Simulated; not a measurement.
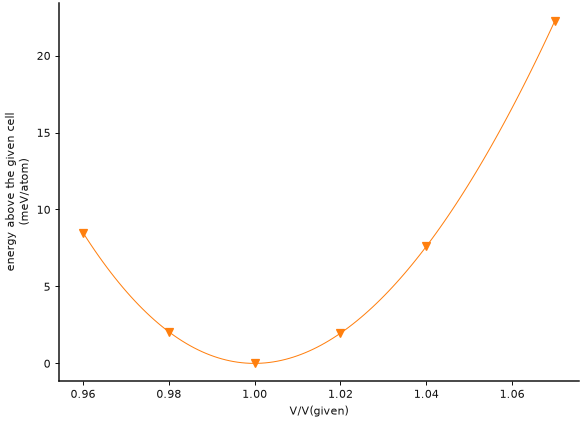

The picture above shows the energy above the given cell against V/V(given) for LaSi, space group Pm-3m (No. 221) (cell built by us, not taken from a database).

Structure:
```
La Si
1.0
     3.73122    0.00000    0.00000
     0.00000    3.73122    0.00000
     0.00000    0.00000    3.73122
La Si
1 1
Direct
  0.00000 0.00000 0.00000
  0.50000 0.50000 0.50000
```

Calculation: plane-wave density functional theory, PAW datasets, Gaussian smearing 0.05 eV: equation of state, the given cell scaled in volume with shape and atoms relaxed at each volume (as far as symmetry leaves them free); third-order Birch-Murnaghan fit. Level: r2SCAN, no spin polarisation.

- PAW set: soft_2
- wave cutoff: 500 eV
- k mesh: 10×10×10

V(given) is 25.97 Å³/atom.

From this curve and the settings, what does the calculation give for the pressure at the same points?

The pressure falls from 2.720 GPa at V/V(given) 0.96 to −3.734 GPa at 1.07, and changes sign near 1.00.

```csv
V/V(given),pressure (GPa)
0.96,2.720
0.98,1.297
1.00,-0.002
1.02,-1.192
1.04,-2.278
1.07,-3.734
```

Time and hardware: 6 of the runs behind this (r2SCAN single point; inputs of 2 atoms) took 2.7 to 12 s of wall time each (median 3 s), on 2 threads of Arm Neoverse V2. Launch command: `dft run input.yaml --threads 2 --pin off --max-ram 2662MiB --backend cpu --events-out ev --progress --plain --runs-dir out`. The hosts were shared, and the program was a development build.
